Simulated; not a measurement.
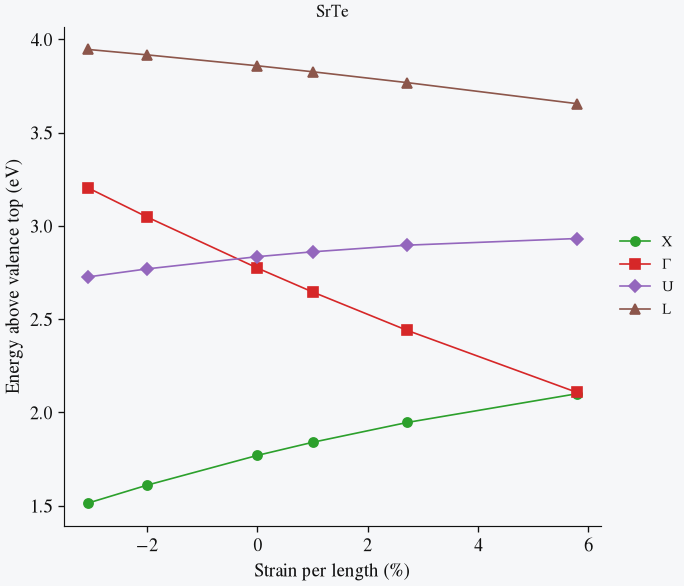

Lowest conduction level at each named k point, counted from the valence-band top at Γ. The names follow the standardised cell of this lattice; in reduced coordinates of the cell that was run, X is (0.5, 0, 0.5), U is (0.625, 0.25, 0.625) and L is (0.5, 0.5, 0.5).

System: rocksalt SrTe, space group Fm-3m, 2 atoms in the primitive cell, relaxed with r2SCAN; unstrained, cubic a = 6.706 Å. All lengths are scaled by the strain listed; symmetry fixes the atoms. Points keep the names and reduced coordinates of the unstrained primitive cell. Level of theory: PBE, built-in PAW set, no spin polarisation, no spin-orbit coupling, 6×6×6 k mesh, 420 eV cutoff, Fermi-Dirac smearing of 0.02 eV.

How does each level move from −3.07 % to +5.79 %?

X rises by 0.59 eV, Γ falls by 1.09 eV, U rises by 0.20 eV and L falls by 0.30 eV.

How fast do the levels move with strain?

Straight lines through the points have slopes of +66 at X, −124 at Γ, +23 at U and −33 at L (meV for each 1 % of strain). The points bend away from straight lines by up to 0.03 eV, so these are means over the range.

The values:
```
 strain  X (eV)  Γ (eV)  U (eV)  L (eV)
−3.07 %    1.51    3.20    2.73    3.95
   −2 %    1.61    3.05    2.77    3.92
    0 %    1.77    2.77    2.83    3.86
   +1 %    1.84    2.65    2.86    3.83
+2.72 %    1.95    2.44    2.90    3.77
+5.79 %    2.10    2.11    2.93    3.65
```

Spin-orbit coupling is left out, which matters for Te. LDA, GGA and most meta-GGA functionals understate gaps.

Timing: 6 timed runs behind this (PBE single point; inputs of 2 atoms) took 0.55 to 2.3 s of wall time each (median 1.1 s), on 2 to 4 threads of Arm Neoverse V1 (where recorded). Launch command of the longest: `dft run input.yaml --threads 4 --pin off --max-ram 3686MiB --backend cpu --events-out ev --progress --plain --runs-dir out`. Some hosts were shared, and the program was a development build.
